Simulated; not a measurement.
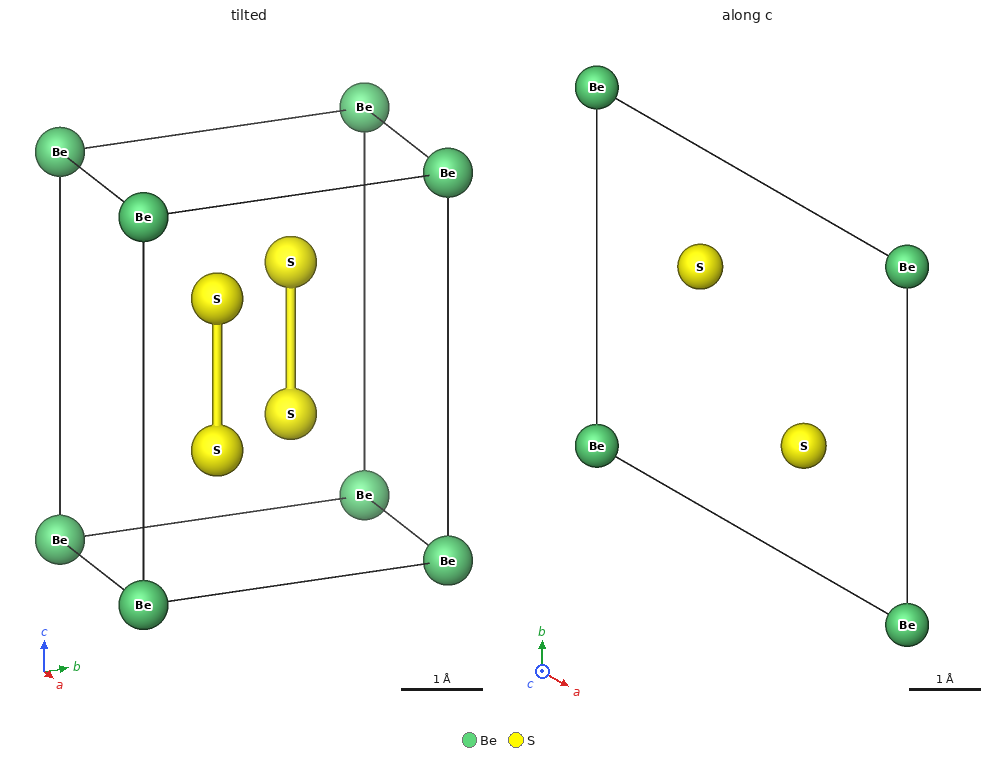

An orthographic ball-and-stick view of the structure, slightly off an axis and along the c axis. The edges of the conventional unit cell are marked. Cell: a = 5.10 Å, b = 5.10 Å, c = 4.91 Å, α = 90.00°, β = 90.00°, γ = 120.00°.

It goes back to a random cell made by a generator, so it need not be a real form of the compound. Earlier steps of the study, as a rule a relaxation of our own, may have changed the cell and positions, so they can lie some per cent off the listed ones. It was run through an electronic-structure code as a DFT input.

**In words:**

This is BeS$_{4}$. Space group P6/mmm (No. 191), lattice primitive hexagonal. Atoms per cell: 5 (1 Be, 4 S). About every S there is one S at about 1.9 Å. The bonds build separate S2 groups; Be atoms stand without bonds in the drawing.

Level of theory and settings: DFT PBE, scalar-relativistic, plane waves, PAW, 420 eV cutoff, the zone sampled with 12×12×8 points, Gaussian smearing of 0.1 eV, no spin polarisation.

**Does it come out as a metal, or with a gap?**

No gap: in this calculation bands cross the Fermi level.

**Give the Bader charge of each element.**

Be +0.51 e; S -0.13 e.

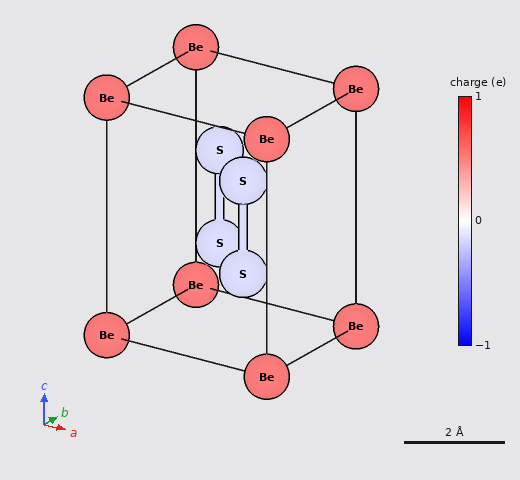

The atoms coloured by those charges. The run's cell of 5 atoms is drawn.

**Are forces and stress small enough to call this relaxed?**

Yes. All forces vanish to within 0.01 eV/Å. The pressure is 0.0 GPa, close to zero.

Run time: the PBE single point behind this (5 atoms in its input) needed 50 s of wall time on one thread of Intel Xeon Platinum 8488C (Sapphire Rapids), with a peak memory of 0.6 GiB. Launch command: `dft run input.yaml --threads 1 --pin off --max-ram 2560MiB --backend cpu --events-out ev --progress --plain --runs-dir out`. The host was shared with other jobs. The program was a development build.
